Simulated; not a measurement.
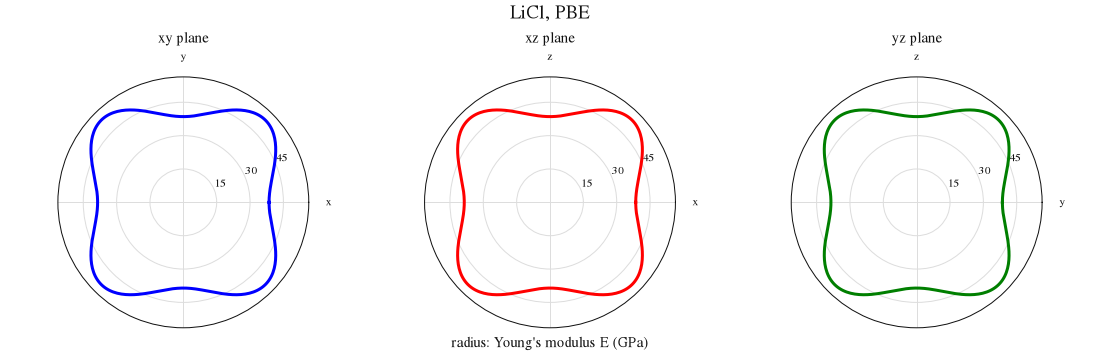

The plot gives the computed Young's modulus as a function of direction in the xy, xz and yz planes for LiCl, space group Fm-3m (No. 225) (cell built by us, not taken from a database).

Starting cell:
```yaml
crystal:
  lattice:
    - [0.00000, 2.57520, 2.57520]
    - [2.57520, 0.00000, 2.57520]
    - [2.57520, 2.57520, 0.00000]
  atoms:
    - { symbol: Li, position: [0.00000, 0.00000, 0.00000] }
    - { symbol: Cl, position: [0.50000, 0.50000, 0.50000] }
```

Calculation: elastic stress-strain coefficients at zero temperature from small strains of the given cell, Voigt order xx yy zz yz xz xy, Cartesian axes of the cell vectors; plane waves with PAW datasets, Γ-centred k mesh. Level: PBE, no spin polarisation.

- wave cutoff: 420 eV
- k mesh: 8×8×8
- occupations: fixed
- ions: relaxed
- strain amplitude: 0.002

This calculation gives: bulk modulus 31.8 GPa, shear modulus 20.3 GPa, least Young's modulus over all directions 38.5 GPa and largest 59.2 GPa.

Now Cl is replaced by F on all its sites, which gives LiF in the same structure (cell of 8.42 Å³/atom against 17.08). The second calculation uses k mesh 12×12×12. Predict the effect.

The bulk modulus rises from 31.8 to 67.5 GPa (+112 %), the shear modulus rises from 20.3 to 46.2 GPa (+128 %), the least Young's modulus over all directions rises from 38.5 to 80.6 GPa (+109 %) and the largest rises from 59.2 to 139.6 GPa (+136 %).

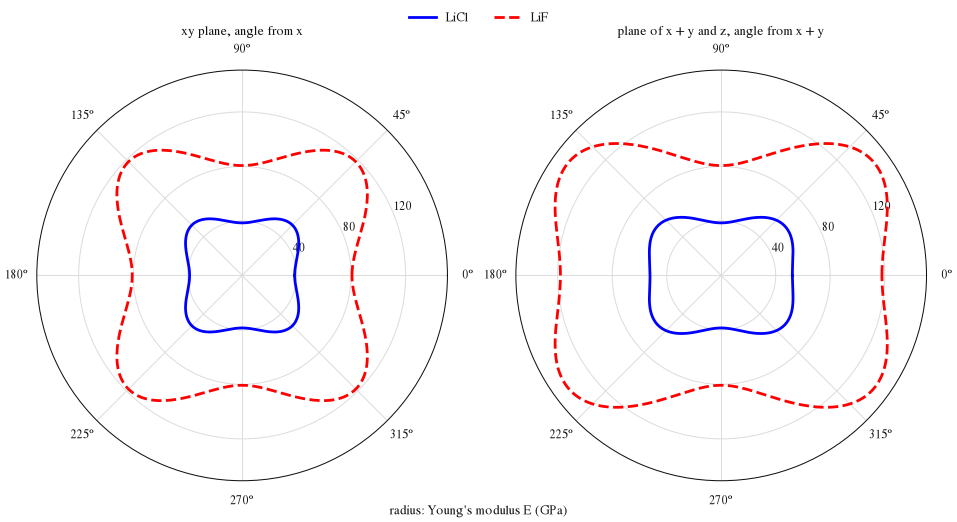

The two results together.

Timing: of two timed runs behind this (PBE elastic-constant; inputs of 2 atoms), the shorter took 6.6 s of wall time and the longer 11 s, on one thread of Arm Neoverse V1. Launch command: `dft run input.yaml --threads 1 --pin off --max-ram 2560MiB --backend cpu --events-out ev --progress --plain --runs-dir out`. The hosts were shared, and the program was a development build.
